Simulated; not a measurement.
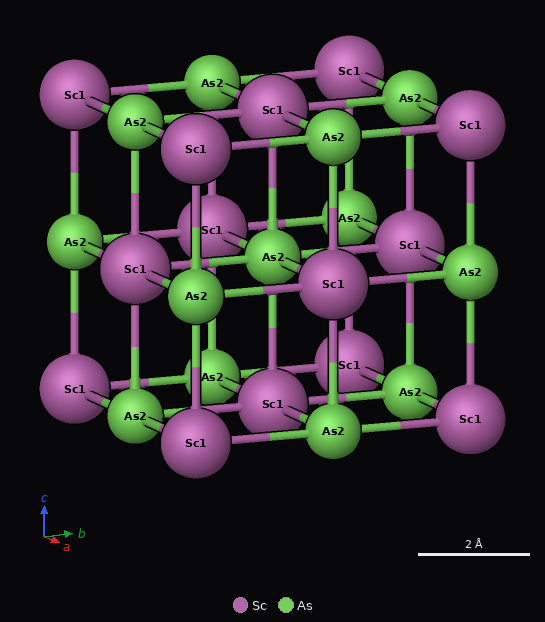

**Figure 1.** The structure as given in the input (ball-and-stick view of the cell 4 times as large as that of the calculation, set on its symmetry axes, seen slightly off an axis; atoms are numbered from 1 in the order of the input). An atom can appear more than once, as a periodic image. Near neighbours in the periodic cell (some may lie outside the picture): Sc has 6 As at 2.73 Å; As has 6 Sc at 2.73 Å.

**ScAs: a changed input and its effect**

System: ScAs (Fm-3m, 2 atoms in the cell).
Method of run A: DFT, LDA, PAW with the program's default frozen-core files, scalar-relativistic, no spin polarisation.

The structure was built on a prototype by a generator; it need not be a known phase. Text and figures count atoms from 1; the logs count them from 0 in places.

**The input, run A**
```yaml
crystal:
  lattice:
    - [0.0, 2.7266969016, 2.7266969016]
    - [2.7266969016, 0.0, 2.7266969016]
    - [2.7266969016, 2.7266969016, 0.0]
  atoms:
    - { symbol: Sc, position: [0.0, 0.0, 0.0] }
    - { symbol: As, position: [0.5, 0.5, 0.5] }
kpoints:
  mp_grid: { grid: [12, 12, 12] }
scf:
  occupations: { method: fermi_dirac, width: 0.08 }
hamiltonian:
  xc: lda
  pseudopotentials: { kind: paw }
output:
  forces: true
  stress: true
  write_density: true
  write_potential: true
  elf: true
  volumetric_format: npy
relax:
  f_tol: 0.005
  max_steps: 40
  cell: {}
```

Launched with:
```bash
dft run input.yaml --threads 1 --pin off --max-ram 2048MiB --backend cpu --events-out ev --progress --plain --runs-dir out
```

Hardware: 1 thread of Arm Neoverse V2, 112 GiB of memory available, shared host.

**Output, shortened to warnings, some set-up lines, iterations and results (run A)**
```
Basis set: ecut = 420 eV, 821 PW (Γ)
Symmetry: 48 space group operations
k-points: 72 of 1728
Initial density: superposition of atomic densities (neutral atoms: chi_scale 0, normalization atom), corrected by the library's trained network
[...]
SCF iter   1: F=—  HF=-6865.588186 eV  |F-HF|=—  |Δ(HF+E_count)|=         —  Δρ=4.69e-3  dr2=4.67e-3  ethr=1.77e-3  ⟨swp⟩=4.8  Hψ=5105  notcnv=0
SCF iter   2: F=—  HF=-6865.586891 eV  |F-HF|=—  |Δ(HF+E_count)|=   1.30e-3  Δρ=2.48e-3  dr2=1.27e-3  ethr=1.79e-5  ⟨swp⟩=2.1  Hψ=2652  notcnv=0
SCF iter   3: F=—  HF=-6865.586722 eV  |F-HF|=—  |Δ(HF+E_count)|=   1.68e-4  Δρ=7.71e-4  dr2=1.94e-4  ethr=4.90e-6  ⟨swp⟩=1.0  Hψ=1225  notcnv=0
SCF iter   4: F=—  HF=-6865.586679 eV  |F-HF|=—  |Δ(HF+E_count)|=   4.30e-5  Δρ=1.12e-4  dr2=4.34e-6  ethr=7.44e-7  ⟨swp⟩=2.0  Hψ=1338  notcnv=0
SCF iter   5: F=—  HF=-6865.586680 eV  |F-HF|=—  |Δ(HF+E_count)|=   6.02e-7  Δρ=3.42e-5  dr2=5.25e-7  ethr=1.67e-8  ⟨swp⟩=2.0  Hψ=2085  notcnv=0
[... 29 lines ...]
SCF iter   4: F=—  HF=-6865.621586 eV  |F-HF|=—  |Δ(HF+E_count)|=   1.15e-8  Δρ=1.90e-6  dr2=9.64e-10  ethr=1.00e-10  ⟨swp⟩=2.0  Hψ=2082  notcnv=0
SCF iter   5: F=—  HF=-6865.621586 eV  |F-HF|=—  |Δ(HF+E_count)|=  1.79e-10  Δρ=4.45e-7  dr2=5.74e-11  ethr=3.71e-12  ⟨swp⟩=2.0  Hψ=1835  notcnv=0
SCF iter   6: F=-6865.621586 eV  HF=-6865.621586 eV  |F-HF|=1.82e-12  |Δ(HF+E_count)|=  6.37e-12  Δρ=1.19e-7  dr2=5.76e-12  ethr=1.00e-12  ⟨swp⟩=4.8  Hψ=4563  notcnv=0
SCF 5 converged in 6 iterations: F = -6865.621586 eV  dr2 = 5.76e-12
relax step   5: F+E_penalty+E_count = -6865.62158606 eV  Δ(F+E_penalty+E_count) = +2.549e-4 eV  max|allowed force component| = 1.052e-30 eV/Å  Δτ_max = 0.0000 Å  P = -0.022 …
basis re-selected at this cell: Δ(F+E_penalty+E_count) = +2.549e-4 eV, ΔP = -0.004 GPa vs the last step (what re-selecting the basis moved, of the pressure what is left beyond the Pulay correction that the steps carried, after the strain that the cell walked since its last selection, with what the …
SCF converged after 6 iterations
Free energy (F): -6865.621586 eV
Harris-Foulkes:  -6865.621586 eV  (|F-HF|=1.82e-12)
Internal energy: -6865.615614 eV  (E = F + TS)
E sigma→0 (E₀):  -6865.618600 eV
Entropy (-TS):   -0.005972 eV (-2.986 meV/atom)
Fermi energy:    11.589637 eV
--- Per-component energies (eV) ---
  E_band       = -344.844684
  E_kinetic    = 369.193247
  E_local      = -2351.645286  (includes V_loc(G=0)·N_el)
  E_nonlocal   = -580.099032
  E_hartree    = 1159.785515
  E_xc         = -185.039897
  E_vxc        = -211.991457  (∫ρ·V_xc dr)
  E_paw        = -2663.460064  (= ΣΔE_a)
  E_vpaw       = 110.126883  (= ΣTr[D̂ρ^β])
  E_aug_tail   = 0.000022  (compensation charges beyond the density's cutoff)
  E_ewald      = -2616.730271
  E_core_change = 2.380153  (= ΣΔE_core)
  E_smearing   = -0.005972  (= −TS)
  E_closure    = 0.000000  (closes the sum)
  Σ components = -6865.621586   (vs F -6865.621586, Δ=0.00e0)
--- Forces (eV/Å), atoms counted from 1 ---
  atom   1  Sc     0.00000000    -0.00000000    -0.00000000
  atom   2  As    -0.00000000     0.00000000     0.00000000
  max |Σ_I F_I| component: 7.89e-31 eV/Å
--- Stress (GPa, compression-positive) ---
       -0.022130      -0.000000      -0.000000
       -0.000000      -0.022130      -0.000000
       -0.000000      -0.000000      -0.022130
  P = ⅓ Tr σ = -0.0221 GPa (-0.221 kbar)
--- Relaxed structure (4 steps of the walk, 4 accepted, 1 SCFs on fresh bases) ---
  F+E_penalty+E_count = -6865.62158606 eV   max|allowed force component| = 1.052e-30 eV/Å   (the final SCF, on the basis selected at the relaxed cell)
  cell:  # Å, volume = 38.3742 Å³
    - [2.8024546180925743e-34, 2.677132783445251, 2.677132783445251]
    - [2.677132783445251, 1.2483661480594193e-33, 2.677132783445251]
    - [2.677132783445251, 2.677132783445251, 4.84060343125081e-33]
  atoms:
    - { symbol: Sc, position: [8.829043041314486e-36, -9.932673421478534e-36, -1.5082948528913496e-35] }
    - { symbol: As, position: [0.5, 0.5, 0.5] }
```

For run B the input was changed thus:
```diff
-  mp_grid: { grid: [12, 12, 12] }
+  mp_grid: { grid: [6, 6, 6] }
+  convergence: { dr2_threshold: 1.0e-08 }
```

How does run B compare with run A?

The free energy of run B is 2.1 meV per atom higher, which comes mainly from the change of mesh; a solver setting shouldn't move a converged energy. The SCF takes 30 iterations over all geometry steps against 29. The irreducible k-points go from 72 to 16. On the same kind of shared host run B took about 0.3 times as long.

**Output, shortened to warnings, some set-up lines, iterations and results (run B)**
```
Warning: relax.cell: scf.convergence.dr2_threshold = 1e-8 eV is looser than the 2e-10 eV advised for a relaxation that steers and ends on the stress (1e-10 eV for each atom of the cell: 2). What an SCF threshold leaves in a stress goes as its square root, and in the free energy as the threshold itself, and one threshold admits the most on a small cell: of the crystals measured, under no hybrid …
Basis set: ecut = 420 eV, 821 PW (Γ)
Symmetry: 48 space group operations
k-points: 16 of 216
Initial density: superposition of atomic densities (neutral atoms: chi_scale 0, normalization atom), corrected by the library's trained network
[...]
SCF iter   1: F=—  HF=-6865.584381 eV  |F-HF|=—  |Δ(HF+E_count)|=         —  Δρ=4.69e-3  dr2=4.78e-3  ethr=1.77e-3  ⟨swp⟩=4.8  Hψ=1117  notcnv=0
SCF iter   2: F=—  HF=-6865.582717 eV  |F-HF|=—  |Δ(HF+E_count)|=   1.66e-3  Δρ=2.01e-3  dr2=6.56e-4  ethr=1.84e-5  ⟨swp⟩=2.1  Hψ=578  notcnv=0
SCF iter   3: F=—  HF=-6865.582647 eV  |F-HF|=—  |Δ(HF+E_count)|=   7.06e-5  Δρ=3.59e-4  dr2=3.19e-5  ethr=2.52e-6  ⟨swp⟩=2.6  Hψ=335  notcnv=0
SCF iter   4: F=—  HF=-6865.582645 eV  |F-HF|=—  |Δ(HF+E_count)|=   2.06e-6  Δρ=3.14e-5  dr2=3.89e-7  ethr=1.23e-7  ⟨swp⟩=2.0  Hψ=318  notcnv=0
SCF iter   5: F=—  HF=-6865.582644 eV  |F-HF|=—  |Δ(HF+E_count)|=   4.32e-7  Δρ=8.00e-6  dr2=8.65e-9  ethr=1.50e-9  ⟨swp⟩=2.0  Hψ=463  notcnv=0
[... 30 lines ...]
SCF iter   4: F=-6865.617376 eV  HF=-6865.617376 eV  |F-HF|=4.82e-11  |Δ(HF+E_count)|=  6.68e-10  Δρ=1.10e-6  dr2=1.86e-10  ethr=1.95e-11  ⟨swp⟩=2.0  Hψ=359  notcnv=0
SCF iter   5: F=-6865.617376 eV  HF=-6865.617376 eV  |F-HF|=3.64e-12  |Δ(HF+E_count)|=  1.55e-11  Δρ=4.88e-8  dr2=3.38e-13  ethr=1.00e-12  ⟨swp⟩=2.1  Hψ=315  notcnv=0
SCF iter   6: F=-6865.617376 eV  HF=-6865.617376 eV  |F-HF|=0.00e0  |Δ(HF+E_count)|=  1.82e-12  Δρ=1.58e-8  dr2=2.70e-14  ethr=1.00e-12  ⟨swp⟩=3.0  Hψ=975  notcnv=0
SCF 5 converged in 6 iterations: F = -6865.617376 eV  dr2 = 2.70e-14
relax step   5: F+E_penalty+E_count = -6865.61737649 eV  Δ(F+E_penalty+E_count) = +2.705e-4 eV  max|allowed force component| = 6.245e-31 eV/Å  Δτ_max = 0.0000 Å  P = -0.022 …
basis re-selected at this cell: Δ(F+E_penalty+E_count) = +2.705e-4 eV, ΔP = -0.004 GPa vs the last step (what re-selecting the basis moved, of the pressure what is left beyond the Pulay correction that the steps carried, after the strain that the cell walked since its last selection, with what the …
SCF converged after 6 iterations
Free energy (F): -6865.617376 eV
Harris-Foulkes:  -6865.617376 eV  (|F-HF|=0.00e0)
Internal energy: -6865.607918 eV  (E = F + TS)
E sigma→0 (E₀):  -6865.612647 eV
Entropy (-TS):   -0.009459 eV (-4.729 meV/atom)
Fermi energy:    11.399426 eV
--- Per-component energies (eV) ---
  E_band       = -344.813005
  E_kinetic    = 369.212804
  E_local      = -2351.634526  (includes V_loc(G=0)·N_el)
  E_nonlocal   = -580.093814
  E_hartree    = 1159.788840
  E_xc         = -185.038530
  E_vxc        = -211.990038  (∫ρ·V_xc dr)
  E_paw        = -2663.467895  (= ΣΔE_a)
  E_vpaw       = 110.114863  (= ΣTr[D̂ρ^β])
  E_aug_tail   = 0.000022  (compensation charges beyond the density's cutoff)
  E_ewald      = -2616.754971
  E_core_change = 2.380153  (= ΣΔE_core)
  E_smearing   = -0.009459  (= −TS)
  E_closure    = -0.000000  (closes the sum)
  Σ components = -6865.617376   (vs F -6865.617376, Δ=0.00e0)
--- Forces (eV/Å), atoms counted from 1 ---
  atom   1  Sc    -0.00000000     0.00000000     0.00000000
  atom   2  As     0.00000000    -0.00000000    -0.00000000
  max |Σ_I F_I| component: 7.23e-31 eV/Å
--- Stress (GPa, compression-positive) ---
       -0.022138      -0.000000      -0.000000
       -0.000000      -0.022138      -0.000000
       -0.000000      -0.000000      -0.022138
  P = ⅓ Tr σ = -0.0221 GPa (-0.221 kbar)
--- Relaxed structure (4 steps of the walk, 4 accepted, 1 SCFs on fresh bases) ---
  F+E_penalty+E_count = -6865.61737649 eV   max|allowed force component| = 6.245e-31 eV/Å   (the final SCF, on the basis selected at the relaxed cell)
  cell:  # Å, volume = 38.3731 Å³
    - [1.9103497879469267e-34, 2.67710751331946, 2.67710751331946]
    - [2.67710751331946, 3.438961397815604e-34, 2.67710751331946]
    - [2.67710751331946, 2.67710751331946, 6.623154193986428e-34]
  atoms:
    - { symbol: Sc, position: [1.1404180595030897e-35, -6.621782280987154e-36, -1.250781097519569e-35] }
    - { symbol: As, position: [0.5, 0.5, 0.5] }
```

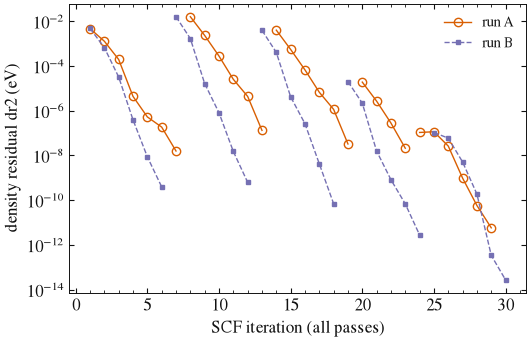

**Figure 2.** Convergence of the two runs: density residual dr2 against the SCF iteration. A break in a curve parts two SCF passes. Run A takes 29 iterations in all, and run B takes 30.

**The two runs side by side**

```csv
quantity,run A,run B
outcome,converged,converged
free energy per atom (eV),−3432.8108,−3432.8087
"energy per atom, smearing taken to zero (eV)",−3432.8093,−3432.8063
pressure (GPa),−0.02,−0.02
largest force (eV/Å),0.000,0.000
SCF iterations,29,30
irreducible k-points,72,16
wall time (shared host),14 s,4.1 s
```

For run B: These settings are looser than, or depart from, a standard set-up, so the numbers are not reference values for this system. Warnings: the SCF threshold is looser than advised for the printed stress.
